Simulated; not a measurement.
## Band-structure calculation, with input and output: SrTiO₃

- system: SrTiO₃ (P4/mmm, 5 atoms in the cell)
- method: DFT, PBE, plane waves, PAW, no spin polarisation

The structure was built on a prototype by a generator; it need not be a known phase. The geometry comes from this level: r2SCAN (a point of a series of strains). It belongs to a series of runs on one base structure; here: epitaxial_xy strain -4.0%. Figures and captions count atoms from 1; the log counts them from 0 in places.

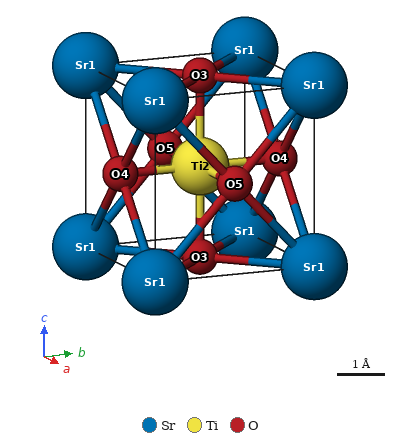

**Figure 1.** The structure (ball-and-stick view of the cell of the calculation, seen slightly off an axis; atoms are numbered from 1 in the order of the input).

## Input
```yaml
crystal:
  lattice:
    - [3.7505774415, 0.0, 0.0]
    - [0.0, 3.7505774415, 0.0]
    - [0.0, 0.0, 4.0148913647]
  atoms:
    - { symbol: Sr, position: [0.0, 0.0, 0.0] }
    - { symbol: Ti, position: [0.5, 0.5, 0.5] }
    - { symbol: O, position: [0.5, 0.5, 0.0] }
    - { symbol: O, position: [0.5, 0.0, 0.5] }
    - { symbol: O, position: [0.0, 0.5, 0.5] }
kpoints:
  mp_grid: { grid: [6, 6, 6] }
  band_path:
    path: [[0.0, 0.0, 0.0], [0.0, 0.5, 0.0], [0.5, 0.5, 0.0], [0.5, 0.5, 0.5]]
    npoints: 1
hamiltonian:
  xc: pbe
scf:
  occupations: { method: fermi_dirac, width: 0.02 }
  n_extra_bands: 5
output:
  forces: true
  stress: true
  eigenvalues: true
  write_density: true
  write_potential: true
  elf: true
  volumetric_format: npy
```

Hardware: 2 threads of AMD EPYC (Zen 3), 1656 GiB of memory available, shared host.

Launched with:
```bash
dft run input.yaml --threads 2 --pin off --max-ram 29491MiB --backend cpu --events-out ev --progress --plain --runs-dir out
```

## The program's output
```
scf.n_extra_bands = 5 over 20 filled bands (N_el = 40.0): the run solves 25 bands
Engine: dft, x86_64-unknown-linux-gnu
Pseudopotentials: kind: paw
Pseudopotential: Sr, paw, valence charge 10, recommended cutoff 420 eV (normal), Sr.paw
Pseudopotential: Ti, paw, valence charge 12, recommended cutoff 420 eV (normal), Ti.paw
Pseudopotential: O, paw, valence charge 6, recommended cutoff 420 eV (normal), O.paw
Functional definition: PBE
  parameter kappa = 0.804
  parameter beta = 0.06672455060314922
  exchange = pbe_x(kappa = kappa, mu = beta*pi^2/3)
  correlation = pbe_c(beta = beta)
Crystal: 5 atoms, lattice volume = 56.477 Å³
Basis set: ecut = 420 eV, 1093 PW (Γ), exchange–correlation on 54×54×54 points (8 copies of the dense FFT grid, shifted against one another)
Bands: 25, of which v1, the nominal top of the filled ones, is band 20 counted from 1 (19 counted from 0)
Symmetry: 16 space group operations
Space group: P4/mmm (ITA 123), of the structure as read, at distance tolerance 3.8e-5 Å
k-points: 40 of 216
Non-local potential: Sr, projectors of the file, l = 0: 3, l = 1: 2, l = 2: 2
Non-local potential: Ti, projectors of the file, l = 0: 3, l = 1: 2, l = 2: 3, l = 3: 1
Non-local potential: O, projectors of the file, l = 0: 2, l = 1: 2, l = 2: 1
PAW form: soft (Blöchl's): semilocal exchange-correlation on the pseudo side does not see the compensation charge
PAW one-centre angular grid: Sr, 110 points (default); XC on 64 Gauss nodes
PAW one-centre angular grid: Ti, 590 points (default); XC on 64 Gauss nodes
PAW one-centre angular grid: O, 110 points (default); XC on 64 Gauss nodes
Initial density: superposition of atomic densities (neutral atoms: chi_scale 0, normalization atom), corrected by the library's trained network
Initial wavefunctions: pseudopotential atomic-orbital guess
Functional: x = pbe(κ = 0.804, μ = 0.2195149727645171), c = pbe(β = 0.06672455060314922)
SCF iter   1: F=—  HF=-7754.123258 eV  |F-HF|=—  |Δ(HF+E_count)|=         —  Δρ=2.12e-3  dr2=1.22e-3  ethr=1.77e-3  ⟨swp⟩=7.6  Hψ=5338  notcnv=0
preconditioner: auto → Resta (q_TF=auto, 2.576 Å⁻¹)  ε∞=5.6  [insulator: Δε(μ)=1.835 eV  Ē_g=12.658 eV  σ=0.020 eV  W_gap=1.00  n_scr=18 (ndim 8)  ℏωp=27.1 eV  f_vac=0.000  D(μ)=0.00/eV (n_scr^D=0)  ε∞_Penn≈5.6]
SCF iter   2: F=—  HF=-7754.125770 eV  |F-HF|=—  |Δ(HF+E_count)|=   2.51e-3  Δρ=9.41e-4  dr2=1.27e-4  ethr=3.05e-6  ⟨swp⟩=3.3  Hψ=2300  notcnv=0  defer=26
SCF iter   3: F=—  HF=-7754.125889 eV  |F-HF|=—  |Δ(HF+E_count)|=   1.19e-4  Δρ=4.05e-4  dr2=2.56e-5  ethr=3.16e-7  ⟨swp⟩=2.6  Hψ=1484  notcnv=0  defer=26
SCF iter   4: F=—  HF=-7754.125359 eV  |F-HF|=—  |Δ(HF+E_count)|=   5.30e-4  Δρ=5.13e-5  dr2=1.08e-6  ethr=6.39e-8  ⟨swp⟩=2.0  Hψ=1694  notcnv=0  defer=26
SCF iter   5: F=—  HF=-7754.125359 eV  |F-HF|=—  |Δ(HF+E_count)|=   2.37e-7  Δρ=1.30e-5  dr2=1.29e-7  ethr=2.70e-9  ⟨swp⟩=2.7  Hψ=1623  notcnv=0  defer=26
SCF iter   6: F=-7754.125359 eV  HF=-7754.125359 eV  |F-HF|=6.04e-10  |Δ(HF+E_count)|=   7.70e-9  Δρ=3.32e-6  dr2=8.32e-9  ethr=2.50e-10  ⟨swp⟩=13.1  Hψ=7297  notcnv=0
SCF 1 converged in 6 iterations: F = -7754.125359 eV  dr2 = 8.32e-9
  greatest PAW one-centre occupation: 0.999 electrons in one spin orbital (limit 2), on the Ti atom at site 1 (counted from 0), in its partial waves of l = 0
```

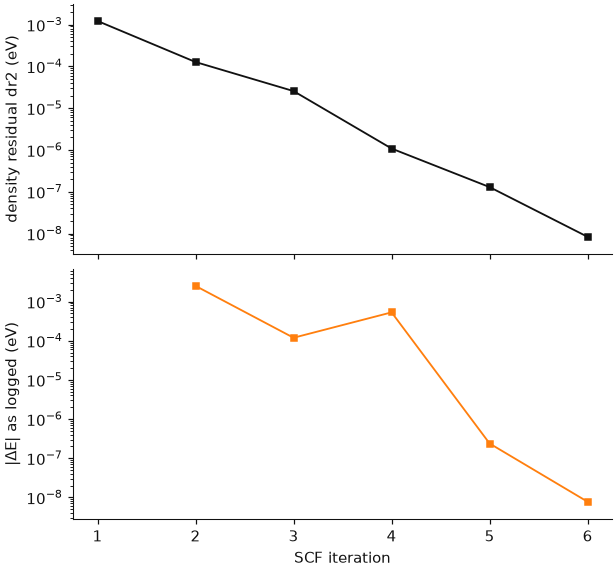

**Figure 2.** Convergence of the self-consistent field: density residual dr2 and size of the energy change against the SCF iteration. The residual falls at every step.

```
NSCF: frozen V_eff on 4 k-points
SCF converged after 6 iterations
Free energy (F): -7754.125359 eV
Harris-Foulkes:  -7754.125359 eV  (|F-HF|=6.04e-10)
Internal energy: -7754.125359 eV  (E = F + TS)
E sigma→0 (E₀):  -7754.125359 eV
Fermi energy:    11.797387 eV
--- Per-component energies (eV) ---
  E_band       = -173.976235
  E_kinetic    = 1055.739134
  E_local      = -2323.400837  (includes V_loc(G=0)·N_el)
  E_nonlocal   = 348.709370
  E_hartree    = 817.785714
  E_xc         = -498.437012
  E_vxc        = -574.942618  (∫ρ·V_xc dr)
  E_paw        = -4214.788521  (= ΣΔE_a)
  E_vpaw       = -315.659848  (= ΣTr[D̂ρ^β])
  E_aug_tail   = 0.007461  (compensation charges beyond the density's cutoff)
  E_ewald      = -2939.740668
  E_smearing   = -0.000000  (= −TS)
  E_closure    = 0.000000  (closes the sum)
  Σ components = -7754.125359   (vs F -7754.125359, Δ=0.00e0)
--- Forces (eV/Å), atoms counted from 1 ---
  atom   1  Sr    -0.00000000     0.00000000     0.00000000
  atom   2  Ti     0.00000000     0.00000000     0.00000000
  atom   3  O      0.00000000     0.00000000     0.00000000
  atom   4  O      0.00000000    -0.00000000     0.00000000
  atom   5  O      0.00000000     0.00000000     0.00000000
  max |Σ_I F_I| component: 7.65e-29 eV/Å
--- Stress (GPa, compression-positive) ---
       23.426053       0.000000       0.000000
        0.000000      23.426053       0.000000
        0.000000       0.000000       4.210704
  P = ⅓ Tr σ = 17.0209 GPa (170.209 kbar)
--- Band table (eV; the first three rows and the last of 40) ---
  k-point 0: bands = ["-45.3876", "-21.7910", "-21.7279", "-21.7279", "-21.6493", "-6.9170", "-5.9889", "-5.6480", "-3.8767", "-3.7659", "-3.7659", "7.6741", "8.0310", "8.0310", "9.3444", "9.5964", "9.5964", "10.3937", "10.4864", "10.4864", "12.7158", "12.7158", "12.8338", "15.1460", "15.6977"]
  k-point 1: bands = ["-45.3874", "-21.8196", "-21.7274", "-21.7274", "-21.6283", "-6.9906", "-5.9816", "-5.6054", "-3.7568", "-3.7568", "-3.6942", "7.4459", "7.9960", "7.9960", "9.1497", "9.3423", "9.3423", "9.6143", "10.3544", "10.3544", "12.8662", "13.2140", "13.2140", "15.8072", "15.9529"]
  k-point 2: bands = ["-45.3869", "-21.8651", "-21.7262", "-21.7262", "-21.5979", "-7.1570", "-5.9669", "-5.4400", "-3.7385", "-3.7385", "-3.3782", "6.9906", "7.9188", "7.9188", "8.4816", "8.8054", "8.9236", "8.9236", "10.1993", "10.1993", "12.9330", "14.0499", "14.0499", "15.8508", "17.1088"]
  k-point 39: bands = ["-45.3819", "-21.8395", "-21.8395", "-21.7067", "-21.6906", "-5.3668", "-5.3668", "-5.3024", "-4.1750", "-4.1750", "-4.0593", "5.9357", "6.0683", "6.4677", "6.8175", "7.0450", "7.0450", "10.6737", "10.6737", "10.8796", "15.5501", "15.5501", "15.8734", "17.7558", "17.7558"]
```

## File bands.tsv
```
# k_distance	band_0	band_1	band_2	band_3	band_4	band_5	band_6	band_7	band_8	band_9	band_10	band_11	band_12	band_13	band_14	band_15	band_16	band_17	band_18	band_19	band_20	band_21	band_22	band_23	band_24
# fermi_ev = 11.797387
# lock_threshold_ev = 1e-6
# [0, 0, 0] at k_distance = 0.000000
# [0, 0.5, 0] at k_distance = 0.837629
# [0.5, 0.5, 0] at k_distance = 1.675258
# [0.5, 0.5, 0.5] at k_distance = 2.457743
# levels_relative_to = fermi_ev
# free_energy_ev = -7754.125359
# largest_residual_norms_ev = 6.347e-4 5.193e-4 4.156e-4 9.535e-4 2.906e-4 6.320e-4 9.633e-4 1.065e-3 6.253e-4 1.074e-3 1.461e-3 1.258e-3 1.405e-3 2.309e-3 1.942e-3 1.813e-3 1.880e-3 7.416e-4 2.446e-3 1.170e-3 9.794e-4 1.675e-3 1.968e-3 1.121e-3 2.886e-3
0.000000	-57.184993	-33.588379	-33.525320	-33.525320	-33.446651	-18.714397	-17.786282	-17.445404	-15.674061	-15.563264	-15.563264	-4.123257	-3.766390	-3.766390	-2.453025	-2.200964	-2.200964	-1.403667	-1.310951	-1.310951	0.918384	0.918384	1.036462	3.348564	3.900289
0.837629	-57.182556	-33.744169	-33.519940	-33.448777	-33.441012	-18.876270	-17.537613	-17.201395	-15.603450	-15.488020	-14.880561	-5.771975	-4.230746	-3.826083	-3.730774	-3.710178	-3.566561	-3.199871	-1.791898	-1.763227	1.141895	3.291522	3.306857	3.517739	6.329884
1.675258	-57.180151	-33.639980	-33.639980	-33.518359	-33.435665	-17.650068	-17.608752	-17.608752	-15.516469	-15.310163	-15.310163	-6.227007	-5.829063	-5.738848	-4.400258	-4.400258	-2.773309	-2.392481	-2.392481	-0.976370	3.308130	3.308130	3.837002	4.291275	7.379912
2.457743	-57.179290	-33.636839	-33.636839	-33.504125	-33.487960	-17.164223	-17.164223	-17.099754	-15.972388	-15.972388	-15.856696	-5.861691	-5.729055	-5.329729	-4.979900	-4.752420	-4.752420	-1.123696	-1.123696	-0.917814	3.752729	3.752729	4.075997	5.958431	5.958431
```

## File rho_z.tsv
```
# z_ang	rho[e/angstrom^3]
# format = dft-planar-average/11
# lattice	3.750577441	0.000000000	0.000000000
# lattice	0.000000000	3.750577441	0.000000000
# lattice	0.000000000	0.000000000	4.014891365
# sites	5
# site	38	0.000000000	0.000000000	0.000000000
# site	22	1.875288721	1.875288721	2.007445682
# site	8	1.875288721	1.875288721	0.000000000
# site	8	1.875288721	0.000000000	2.007445682
# site	8	0.000000000	1.875288721	2.007445682
0.000000	9.482216e-1
0.148700	9.054334e-1
0.297399	7.830155e-1
0.446099	6.092994e-1
0.594799	4.354584e-1
0.743498	3.015720e-1
0.892198	2.229887e-1
1.040898	2.035147e-1
1.189597	2.508646e-1
1.338297	3.953525e-1
1.486997	6.773355e-1
1.635696	1.081975e0
1.784396	1.486508e0
1.933096	1.734021e0
2.081796	1.734021e0
2.230495	1.486508e0
2.379195	1.081975e0
2.527895	6.773355e-1
2.676594	3.953525e-1
2.825294	2.508646e-1
2.973994	2.035147e-1
3.122693	2.229887e-1
3.271393	3.015720e-1
3.420093	4.354584e-1
3.568792	6.092994e-1
3.717492	7.830155e-1
3.866192	9.054334e-1
```

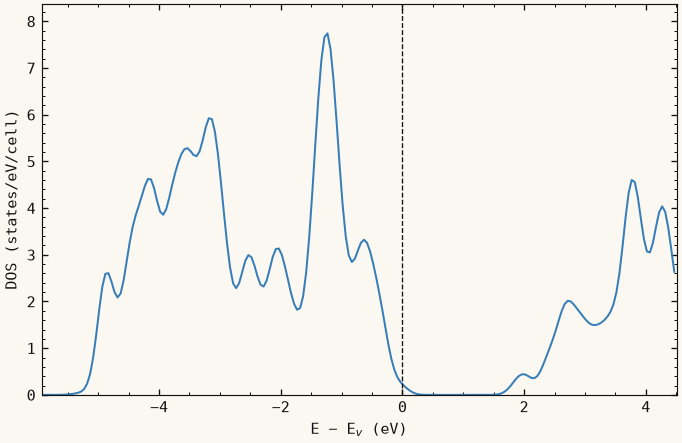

**Figure 3.** Density of states (the curve is built from the levels of the k mesh with Gaussians 0.3 eV wide, which also blur the band edges), with energies from the valence-band top. There is a gap of 1.84 eV on the k-point mesh. Small ripples come from the finite k-point mesh.

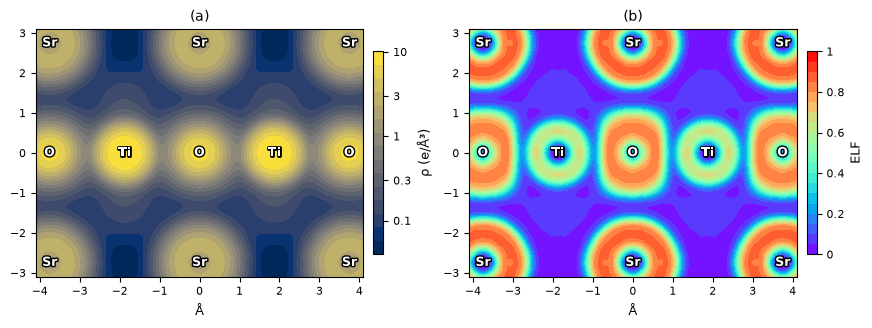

**Figure 4.** (a) valence electron density; (b) ELF on the (011̄) plane of the conventional cell. The section cuts through Sr, Ti and O sites. Ti–O (1.88 Å): the density is about 0.85 e/Å³ at the midpoint; the ELF is about 0.25 at the midpoint. Away from the nuclei the density in this plane falls to 0.04 e/Å³ at its lowest. The strong features right at Sr and Ti lie inside the PAW spheres (semicore, d or f shells) and say nothing about bonding. The fields are those of the smooth PAW valence density.

## Summary

| quantity | value |
| --- | --- |
| outcome | converged |
| space group (tolerance 0.01 Å) | P4/mmm (123) |
| electrons treated | 40 |
| free energy | −7754.1254 eV |
| Fermi energy | 11.797 eV |
| gap on the k-point mesh | 1.84 eV |
| pressure | 17.02 GPa |
| largest force (length of the vector) | under 0.001 eV/Å |
| wall time | 1.7 s (CPU time 3.1 s) |
| peak memory | 0.48 GiB |
